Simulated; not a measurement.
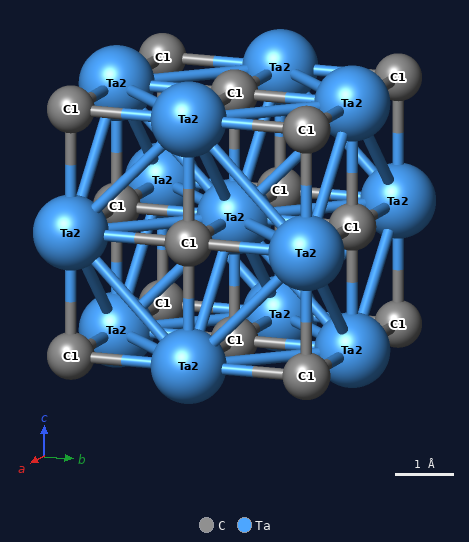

Fig. 1: The input geometry of run 1 (ball-and-stick view of the cell 4 times as large as that of the calculation, set on its symmetry axes, seen slightly off an axis; atoms are numbered from 1 in the order of the input).

## Two runs on TaC

System: TaC (Fm-3m, 2 atoms in the cell).
Method of run 1: DFT with PBE, PAW plane waves, no spin polarisation.

The structure is a generated one, with these elements put on the sites of a known structure type; it need not be a known phase. Text and figures count atoms from 1; the logs count them from 0 in places.

## Input, run 1
```yaml
crystal:
  lattice:
    - [0.0, 2.202968, 2.202968]
    - [2.202968, 0.0, 2.202968]
    - [2.202968, 2.202968, 0.0]
  atoms:
    - { symbol: C, position: [0.0, 0.0, 0.0] }
    - { symbol: Ta, position: [0.5, 0.5, 0.5] }
  symmetry: { tolerance: 0.0003 }
kpoints:
  mp_grid: { grid: [7, 7, 7], shift: [0, 0, 0] }
magnetization:
  spin_polarized: false
scf:
  occupations: { method: fermi_dirac, width: 0.0334 }
hamiltonian:
  pseudopotentials: { kind: paw }
  xc: pbe
basis:
  ecutwfc: 420
output:
  forces: true
  stress: true
  eigenvalues: true
```

Command:
```bash
dft run input.yaml --threads 1 --pin off --max-ram 2560MiB --backend cpu --events-out ev --progress --plain --runs-dir out
```

Hardware: 1 thread of AMD EPYC (Zen 5), 16 GiB of memory available, shared host.

## Output, shortened to warnings, some set-up lines, iterations and results (run 1)
```
Basis set: ecut = 420 eV, 411 PW (Γ), exchange–correlation on 48×48×48 points (8 copies of the dense FFT grid, shifted against one another)
Symmetry: 48 space group operations
k-points: 20 of 343
Initial density: superposition of atomic densities (neutral atoms: chi_scale 0, normalization atom), corrected by the library's trained network
[...]
SCF iter   1: F=—  HF=-10184.339069 eV  |F-HF|=—  |Δ(HF+E_count)|=         —  Δρ=2.12e-3  dr2=6.19e-4  ethr=1.77e-3  ⟨swp⟩=5.9  Hψ=1393  notcnv=0
SCF iter   2: F=—  HF=-10184.339111 eV  |F-HF|=—  |Δ(HF+E_count)|=   4.19e-5  Δρ=1.07e-3  dr2=1.22e-4  ethr=3.64e-6  ⟨swp⟩=2.2  Hψ=530  notcnv=0
SCF iter   3: F=—  HF=-10184.339194 eV  |F-HF|=—  |Δ(HF+E_count)|=   8.31e-5  Δρ=1.34e-4  dr2=1.92e-6  ethr=7.18e-7  ⟨swp⟩=2.1  Hψ=339  notcnv=0
SCF iter   4: F=—  HF=-10184.339195 eV  |F-HF|=—  |Δ(HF+E_count)|=   1.09e-6  Δρ=3.23e-5  dr2=6.65e-8  ethr=1.13e-8  ⟨swp⟩=2.0  Hψ=418  notcnv=0
SCF iter   5: F=-10184.339195 eV  HF=-10184.339195 eV  |F-HF|=4.87e-10  |Δ(HF+E_count)|=   5.52e-8  Δρ=5.74e-6  dr2=2.53e-9  ethr=3.91e-10  ⟨swp⟩=2.5  Hψ=383  notcnv=0
SCF iter   6: F=-10184.339195 eV  HF=-10184.339195 eV  |F-HF|=3.64e-12  |Δ(HF+E_count)|=   1.08e-9  Δρ=3.54e-7  dr2=1.03e-11  ethr=1.49e-11  ⟨swp⟩=2.0  Hψ=817  notcnv=0
SCF 1 converged in 6 iterations: F = -10184.339195 eV  dr2 = 1.03e-11
SCF converged after 6 iterations
Free energy (F): -10184.339195 eV
Harris-Foulkes:  -10184.339195 eV  (|F-HF|=3.64e-12)
Internal energy: -10184.336049 eV  (E = F + TS)
E sigma→0 (E₀):  -10184.337622 eV
Entropy (-TS):   -0.003146 eV (-1.573 meV/atom)
Fermi energy:    20.705982 eV
--- Per-component energies (eV) ---
  E_band       = -52.318261
  E_kinetic    = 459.987106
  E_local      = -532.067428  (includes V_loc(G=0)·N_el)
  E_nonlocal   = 41.545610
  E_hartree    = 182.854985
  E_xc         = -269.047946
  E_vxc        = -266.990726  (∫ρ·V_xc dr)
  E_paw        = -8496.351569  (= ΣΔE_a)
  E_vpaw       = -120.502963  (= ΣTr[D̂ρ^β])
  E_aug_tail   = 0.000203  (compensation charges beyond the density's cutoff)
  E_ewald      = -1571.257010
  E_smearing   = -0.003146  (= −TS)
  E_closure    = 0.000000  (closes the sum)
  Σ components = -10184.339195   (vs F -10184.339195, Δ=0.00e0)
--- Forces (eV/Å), atoms counted from 1 ---
  atom   1  C     -0.00000000     0.00000000     0.00000000
  atom   2  Ta     0.00000000     0.00000000    -0.00000000
  max |Σ_I F_I| component: 4.00e-29 eV/Å
--- Stress (GPa, compression-positive) ---
       16.770158      -0.000000       0.000000
       -0.000000      16.770158       0.000000
        0.000000       0.000000      16.770158
  P = ⅓ Tr σ = 16.7702 GPa (167.702 kbar)
```

Run 2 used a changed input.

## The two runs side by side

| quantity | run 1 | run 2 |
| --- | --- | --- |
| outcome | converged | converged |
| free energy per atom (eV) | −5092.1696 | −5092.1616 |
| energy per atom, smearing taken to zero (eV) | −5092.1688 | −5092.1603 |
| pressure (GPa) | 16.77 | 17.09 |
| largest force (eV/Å) | 0.000 | 0.000 |
| SCF iterations | 6 | 6 |
| irreducible k-points | 20 | 35 |
| plane waves at Γ | 411 | 411 |

What was changed in the input?

The change (lines with − go, lines with + come):
```diff
-  mp_grid: { grid: [7, 7, 7], shift: [0, 0, 0] }
+  mp_grid: { grid: [9, 9, 9], shift: [0, 0, 0] }
```

The free energy of run 2 is 8.0 meV per atom higher, which measures how much it depends on this numerical setting. The pressure goes from 16.77 to 17.09 GPa. The number of SCF iterations is the same. The irreducible k-points go from 20 to 35.

## Output, shortened to warnings, some set-up lines, iterations and results (run 2)
```
Basis set: ecut = 420 eV, 411 PW (Γ), exchange–correlation on 48×48×48 points (8 copies of the dense FFT grid, shifted against one another)
Symmetry: 48 space group operations
k-points: 35 of 729
Initial density: superposition of atomic densities (neutral atoms: chi_scale 0, normalization atom), corrected by the library's trained network
[...]
SCF iter   1: F=—  HF=-10184.323665 eV  |F-HF|=—  |Δ(HF+E_count)|=         —  Δρ=3.20e-3  dr2=2.38e-3  ethr=1.77e-3  ⟨swp⟩=6.0  Hψ=2438  notcnv=0
SCF iter   2: F=—  HF=-10184.323258 eV  |F-HF|=—  |Δ(HF+E_count)|=   4.07e-4  Δρ=1.41e-3  dr2=3.76e-4  ethr=1.40e-5  ⟨swp⟩=1.5  Hψ=833  notcnv=0  defer=2
SCF iter   3: F=—  HF=-10184.323249 eV  |F-HF|=—  |Δ(HF+E_count)|=   9.02e-6  Δρ=1.46e-4  dr2=2.17e-6  ethr=2.21e-6  ⟨swp⟩=2.1  Hψ=573  notcnv=0  defer=2
SCF iter   4: F=—  HF=-10184.323251 eV  |F-HF|=—  |Δ(HF+E_count)|=   1.66e-6  Δρ=2.69e-5  dr2=7.00e-8  ethr=1.28e-8  ⟨swp⟩=2.4  Hψ=722  notcnv=0  defer=2
SCF iter   5: F=-10184.323251 eV  HF=-10184.323251 eV  |F-HF|=1.80e-9  |Δ(HF+E_count)|=   1.35e-8  Δρ=5.22e-6  dr2=1.75e-9  ethr=4.12e-10  ⟨swp⟩=2.8  Hψ=734  notcnv=0  defer=2
SCF iter   6: F=-10184.323251 eV  HF=-10184.323251 eV  |F-HF|=3.64e-12  |Δ(HF+E_count)|=   2.06e-9  Δρ=5.54e-7  dr2=2.17e-11  ethr=1.03e-11  ⟨swp⟩=1.9  Hψ=1475  notcnv=0
SCF 1 converged in 6 iterations: F = -10184.323251 eV  dr2 = 2.17e-11
SCF converged after 6 iterations
Free energy (F): -10184.323251 eV
Harris-Foulkes:  -10184.323251 eV  (|F-HF|=3.64e-12)
Internal energy: -10184.317781 eV  (E = F + TS)
E sigma→0 (E₀):  -10184.320516 eV
Entropy (-TS):   -0.005470 eV (-2.735 meV/atom)
Fermi energy:    20.709489 eV
--- Per-component energies (eV) ---
  E_band       = -52.406807
  E_kinetic    = 459.945353
  E_local      = -531.903528  (includes V_loc(G=0)·N_el)
  E_nonlocal   = 41.543896
  E_hartree    = 182.734205
  E_xc         = -269.056642
  E_vxc        = -267.001936  (∫ρ·V_xc dr)
  E_paw        = -8496.324256  (= ΣΔE_a)
  E_vpaw       = -120.459268  (= ΣTr[D̂ρ^β])
  E_aug_tail   = 0.000203  (compensation charges beyond the density's cutoff)
  E_ewald      = -1571.257010
  E_smearing   = -0.005470  (= −TS)
  E_closure    = -0.000000  (closes the sum)
  Σ components = -10184.323251   (vs F -10184.323251, Δ=0.00e0)
--- Forces (eV/Å), atoms counted from 1 ---
  atom   1  C     -0.00000000     0.00000000     0.00000000
  atom   2  Ta     0.00000000    -0.00000000     0.00000000
  max |Σ_I F_I| component: 2.96e-29 eV/Å
--- Stress (GPa, compression-positive) ---
       17.088959      -0.000000       0.000000
       -0.000000      17.088959       0.000000
        0.000000       0.000000      17.088959
  P = ⅓ Tr σ = 17.0890 GPa (170.890 kbar)
```

For both runs: Spin–orbit coupling is left out, which matters for Ta. For run 1: The cell is under a pressure of 16.8 GPa at this level, so it is not at its volume of zero pressure. For run 2: The cell is under a pressure of 17.1 GPa at this level, so it is not at its volume of zero pressure.

Time and hardware: of two timed runs behind this (inputs of 2 atoms), the shorter took 0.26 s of wall time and the longer 0.32 s, on one thread of AMD EPYC 9R45 (Zen 5). The machines were shared, so the times are rough. The program was a development build.
